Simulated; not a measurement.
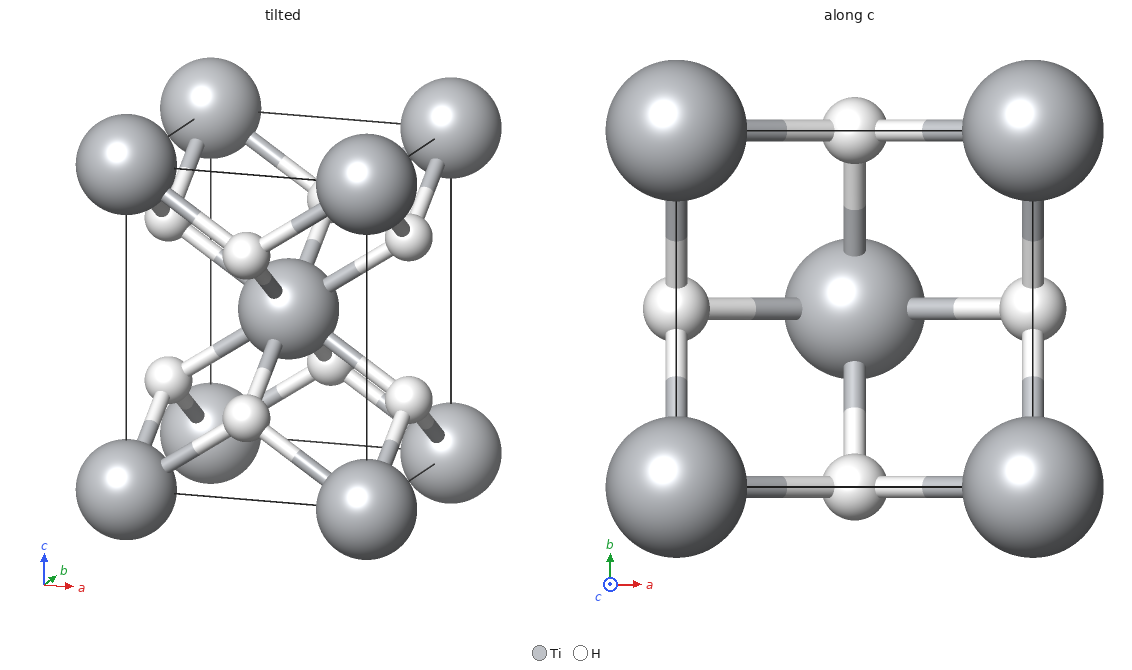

The image is a ball-and-stick drawing of a crystal, viewed slightly off an axis and along the c axis. Lines trace the edges of the conventional unit cell.

TiH$_{2}$, space group I4/mmm (No. 139), a = 3.203 Å, b = 3.203 Å, c = 4.205 Å, α = 90.00°, β = 90.00°, γ = 90.00°. The structure comes from a structure based on an entry of the Crystallography Open Database. Earlier steps of the study may have refined or changed the cell and positions. A calculation with the program used it as input.

This one geometry was computed with an electronic-structure code (DFT, plane waves, PAW) at three levels of theory: LDA, r2SCAN and PBE.

Q: Which level gives the highest pressure at this volume, and what does that say about its equilibrium volume?

A: Highest: PBE (0.0 GPa), which points to the largest equilibrium volume. Lowest, with the smallest volume: LDA (-8.0 GPa). Levels within 0.5 GPa of each other can't be told apart.

Q: How does the band gap change with the level of theory?

A: All levels give a metal.

Q: Collect the results in a table.

A:
| level | cutoff (eV) | k-mesh of the run's cell | gap (eV) | pressure (GPa) |
| --- | --- | --- | --- | --- |
| LDA | 420 | 20×20×20 | metal | -8.0 |
| r2SCAN | 500 | 20×20×20 | metal | -1.8 |
| PBE | 420 | 20×20×20 | metal | 0.0 |

Gaps are taken on the k-mesh, the band path or extra points of each run.

Wall times with 3 atoms in the input: PBE single point, 42 s; LDA single point, 48 s; r2SCAN single point, 63 s. They ran on one thread of Intel Xeon Platinum 8259CL (Skylake/Cascade Lake). The times give a sense of scale, and aren't a controlled comparison. The hosts were shared, so the times are rough. The program was a development build.
